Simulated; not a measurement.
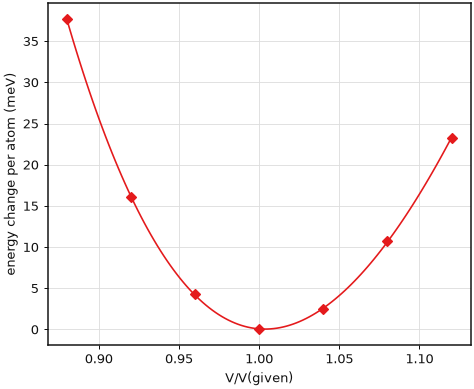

The plot gives the computed energy change per atom against V/V(given) for Ga, space group Pm-3m (No. 221).

Starting cell:
```
CELL_PARAMETERS angstrom
2.83092 0.00000 0.00000
0.00000 2.83092 0.00000
0.00000 0.00000 2.83092
ATOMIC_POSITIONS crystal
Ga 0.00000 0.00000 0.00000
```

Method: plane-wave DFT, scalar-relativistic PAW made under PBE with cores redone for the functional, no dispersion; the given relaxed cell is scaled uniformly, energy at zero smearing counts from the unscaled cell, pressure at the given Fermi-Dirac smearing is positive in compression. Level: BLYP, no spin polarisation.

- wave cutoff: 420 eV
- smearing width: 0.1 eV
- k mesh: 13×13×13

V(given) is 22.69 Å³/atom.

This calculation gives: equilibrium volume 22.77 Å³/atom and bulk modulus 28.7 GPa.

Now the level changes from BLYP to PBEsol, each curve being scaled from that level's own relaxed cell. Predict the effect.

The equilibrium volume falls from 22.77 to 18.79 Å³/atom (−17 %) and the bulk modulus rises from 28.7 to 57.3 GPa (+100 %).

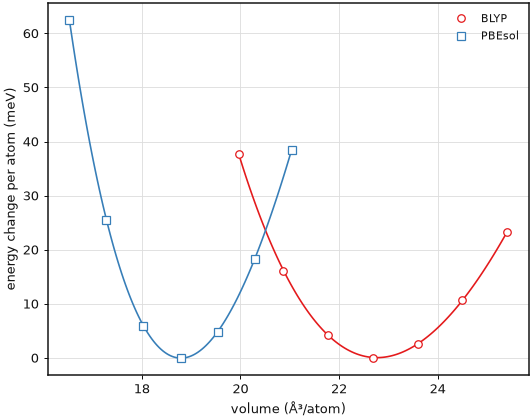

The two results together.

V0 and the bulk modulus come from third-order Birch–Murnaghan fits.

Wall-clock times: PBEsol equation of state (7 runs), 0.74 to 0.94 s each on 2 threads of Arm Neoverse V1; BLYP equation of state (7 runs), 1.2 to 1.8 s each on 2 threads (processor not recorded). The times give a sense of scale, and aren't a controlled comparison. Some hosts were shared with other jobs. The program was a development build.
